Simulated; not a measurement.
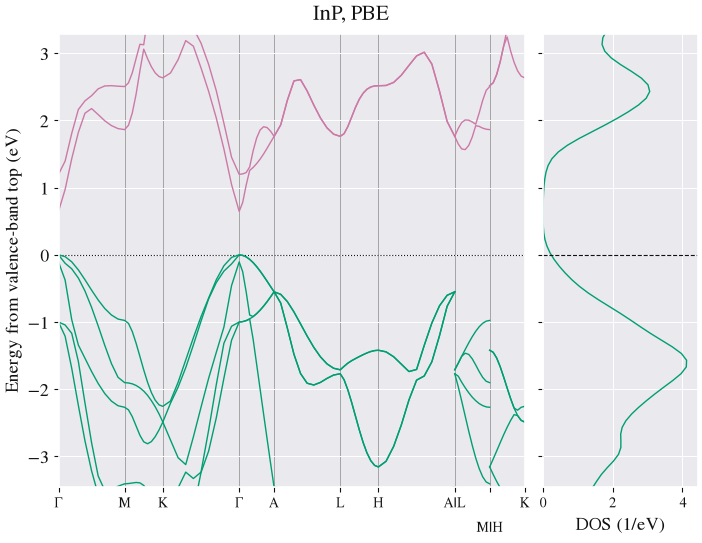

Band structure and density of states. Energies are counted from the top of the valence band. The DOS curve is built from the levels of the k mesh with Gaussians 0.55 eV wide, which also blur the band edges; ripples of that width can come from the mesh.

Calculation on wurtzite InP, space group P6_3mc (No. 186), 4 atoms in the cell, relaxed with r2SCAN; a = 4.170 Å, c = 6.845 Å (hexagonal axes).

Level of theory: PBE, built-in PAW set, no spin polarisation, no spin-orbit coupling, 12×12×4 k mesh, 420 eV cutoff.

Question: Metal, semiconductor or insulator, and what is the gap?

Answer: The material is gapped. The gap along this path is 0.65 eV and direct: both edges lie at Γ.

Question: What are the direct gaps at Γ, H and M?

Answer: The direct gaps are 0.65 eV at Γ, 3.94 eV at H and 2.84 eV at M.

Spin-orbit coupling is left out, which matters for In. LDA, GGA and most meta-GGA functionals understate gaps. The usual form of InP is zincblende.

Cost: the PBE band structure behind this (4 atoms in its input) needed 13 s of wall time on 2 threads of Arm Neoverse V1, with a peak memory of 0.44 GiB. The host was shared, and the program was a development build.
